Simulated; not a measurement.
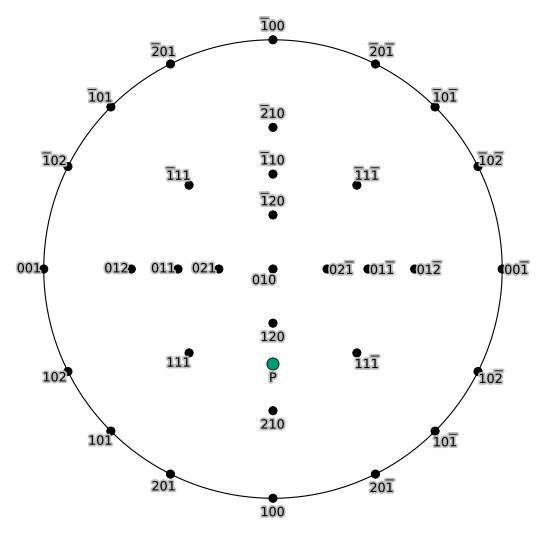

Crystal: AsP, the geometry relaxed with DFT, PBE, PAW with the program's default frozen-core files, scalar-relativistic; the starting structure was generated, so it need not be a known form of this composition. Stereographic projection of plane normals (upper hemisphere) centred on (0 1 0). All values are computed from the atomic coordinates in the standard setting (tolerance 0.002 Å).

a = 5.844 Å, b = 5.844 Å, c = 5.844 Å, α = 90.00°, β = 90.00°, γ = 90.00°.

> Index the pole marked P.

P is (1 1 0), 45.0° from the centre.

> What is the angle between the normals of (0 1 −2) and (0 0 1), and what are their d_hkl = 1/|g|?

153.4°; d = 2.614 Å and 5.844 Å.

The run behind this (2 atoms in its input) needed 33 s (wall time) on one thread (processor not recorded). The program was a development build.
